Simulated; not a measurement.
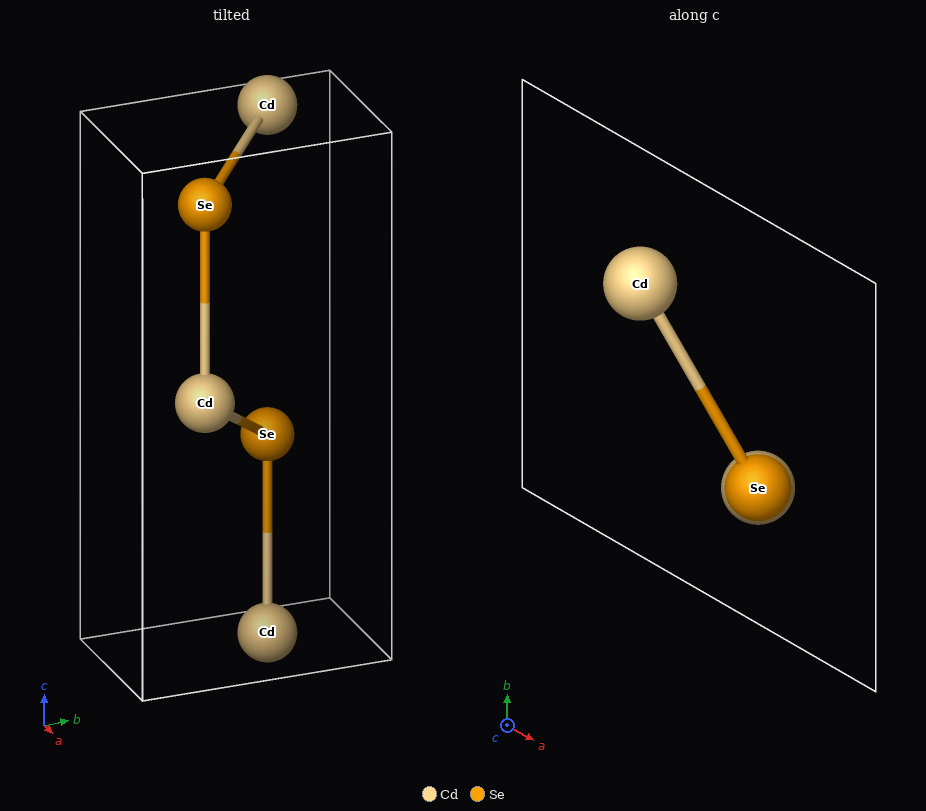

The figure gives a ball-and-stick picture of the atoms, viewed slightly off an axis and along the c axis. The parallelepiped is the simulation cell.

Input deck:
```yaml
crystal:
  lattice:
    - [4.2973164287, 0.0, 0.0]
    - [-2.1486582143, 3.7215851954, 0.0]
    - [0.0, 0.0, 7.0058795226]
  atoms:
    - { symbol: Cd, position: [0.3333333333, 0.6666666667, -0.0004760037] }
    - { symbol: Cd, position: [0.6666666667, 0.3333333333, 0.4995239963] }
    - { symbol: Se, position: [0.3333333333, 0.6666666667, 0.3754760037] }
    - { symbol: Se, position: [0.6666666667, 0.3333333333, 0.8754760037] }
kpoints:
  mp_grid: { grid: [12, 12, 4] }
  band_path:
    path:
      - [0.0, 0.0, 0.0]
      - [0.5, 0.0, 0.0]
      - [0.3333333333, 0.3333333333, 0.0]
      - [0.0, 0.0, 0.5]
      - [0.5, 0.0, 0.5]
      - [0.3333333333, 0.3333333333, 0.5]
    npoints: 1
hamiltonian:
  xc: r2scan
scf:
  occupations: { method: fixed }
  n_extra_bands: 5
output:
  forces: true
  stress: true
  eigenvalues: true
```
Run as:
```sh
dft run input.yaml --threads 2 --pin off --max-ram 20275MiB --backend cpu --events-out ev --progress --plain --runs-dir out
```

Electronic-structure method: unnamed code, DFT, r2SCAN, plane waves, PAW. Parameters: a basis cut at 500 eV, a 12×12×4 mesh of k-points, no spin polarisation.

**What does the calculation say: metal or gapped?**

A semiconductor at this level, with a gap of 1.18 eV, direct.

**Under what pressure is the structure?**

The computed pressure is 1.7 GPa (compressed: it would expand).

Starting structure: a structure type filled with these elements by a generator (whether the compound takes this form wasn't checked). The cell was then strained or its atoms displaced on purpose. A calculation with the program used it as input.

Cost: the r2SCAN single point behind this (4 atoms in its input) took 19 s of wall time on 2 threads of AMD EPYC 7R13 (Zen 3), with a peak memory of 0.89 GiB. The host was shared, and the program was a development build.
